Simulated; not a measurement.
System: CdTe.

```cif
data_structure
_symmetry_space_group_name_H-M 'P 1'
_symmetry_Int_Tables_number 1
_cell_length_a 6.6208
_cell_length_b 6.6208
_cell_length_c 6.6208
_cell_angle_alpha 90.000
_cell_angle_beta 90.000
_cell_angle_gamma 90.000
_cell_volume 290.22
loop_
_atom_site_label
_atom_site_type_symbol
_atom_site_fract_x
_atom_site_fract_y
_atom_site_fract_z
_atom_site_occupancy
Cd1 Cd 0.50000 0.50000 0.00000 1
Cd2 Cd 0.00000 0.50000 0.50000 1
Cd3 Cd 0.00000 0.00000 0.00000 1
Cd4 Cd 0.50000 0.00000 0.50000 1
Te1 Te 0.25000 0.75000 0.25000 1
Te2 Te 0.75000 0.75000 0.75000 1
Te3 Te 0.75000 0.25000 0.25000 1
Te4 Te 0.25000 0.25000 0.75000 1
```

Space group F-43m; started from the zincblende prototype, which need not be the ambient phase.

These are results of an electronic-structure code, DFT, PBE, plane waves, PAW, not measurements.

### What can the converged valence pseudo-density and electron localisation function tell about the bonding?

Cd–Te (2.87 Å): ρ is about 0.32 e/Å³ halfway; the ELF is about 0.50 at the midpoint and 0.15 at its lowest between the atoms.

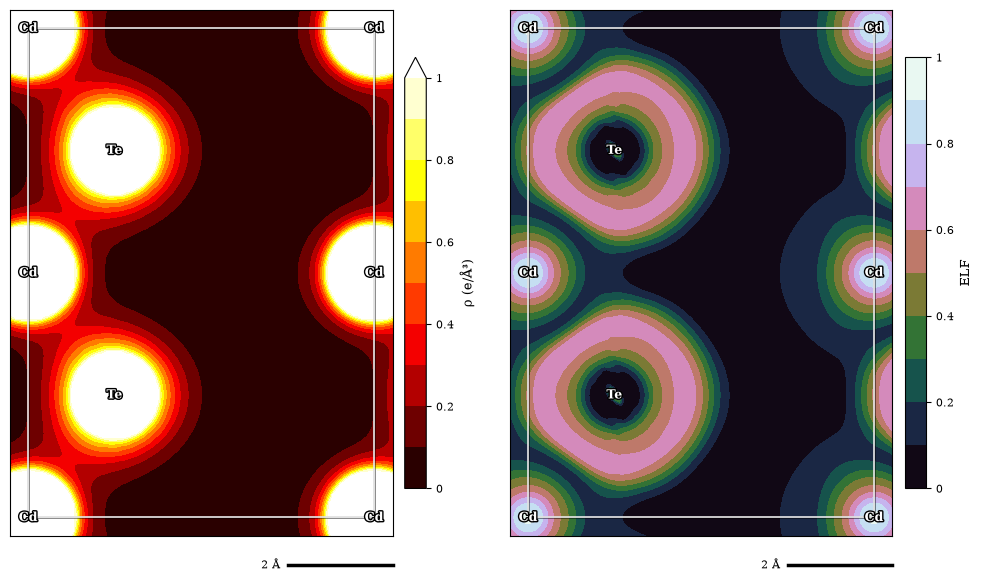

Computed valence pseudo-density and electron localisation function on the (011) plane of the conventional cell, in this order. 

Core electrons are frozen (PAW), and the valence fields are smoothed inside the atomic spheres.

The PBE relaxation behind this (2 atoms in its input) took 3.9 s of wall time on 4 threads of Arm Neoverse V2, with a peak memory of 0.38 GiB. Command: `dft run input.yaml --threads 4 --pin off --max-ram 7372MiB --backend cpu --events-out ev --progress --plain --runs-dir out`. The host was shared with other jobs. The program was a development build.
